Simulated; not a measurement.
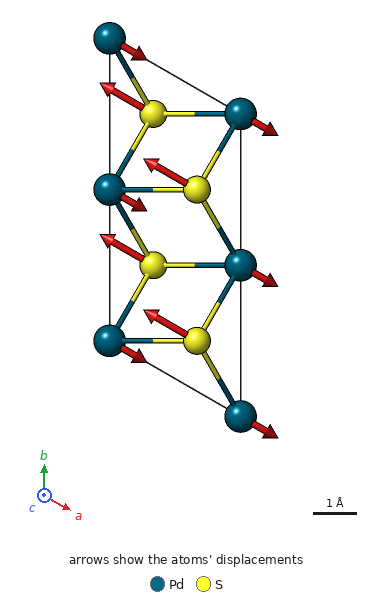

Normal modes of a free-standing layer of PdS2 (a generated structure), space group P-3m1 (No. 164), at the zone centre. The optical levels lie at 264 (×2), 297, 309 (×2), 329 cm⁻¹. One mode is drawn. Displacements are drawn as red arrows; their common scale and sign are arbitrary. A ball-and-stick model of the 1 × 2 repeat of the cell, outlined in the plane, without the vacuum, seen along the c axis.

All numbers below come from DFT PBE, scalar-relativistic, plane waves, PAW. Set-up: plane-wave cutoff 420 eV; k-point mesh 12 × 12 × 1; occupations fixed; no spin polarisation.

Frequencies are those without the non-analytic (LO–TO) term.

Question: To which level does it belong?

Answer: The level at 309 cm⁻¹. This is the E_u mode (doubly degenerate; one member of the set is drawn), optical level 3 of 4, counted from below, infrared-active by symmetry. The S sublattice moves against the Pd sublattice, along a of the drawn cell; the kinetic energy is shared as S 62 %, Pd 38 %.

Time and hardware: the PBE phonon run behind this took 13 min of wall time on one thread of Arm Neoverse V2, with a peak memory of 1.2 GiB. The command was `dft run input.yaml --threads 1 --pin off --max-ram 2048MiB --backend cpu --events-out ev --progress --plain --runs-dir out`. The host was shared, and the program was a development build.
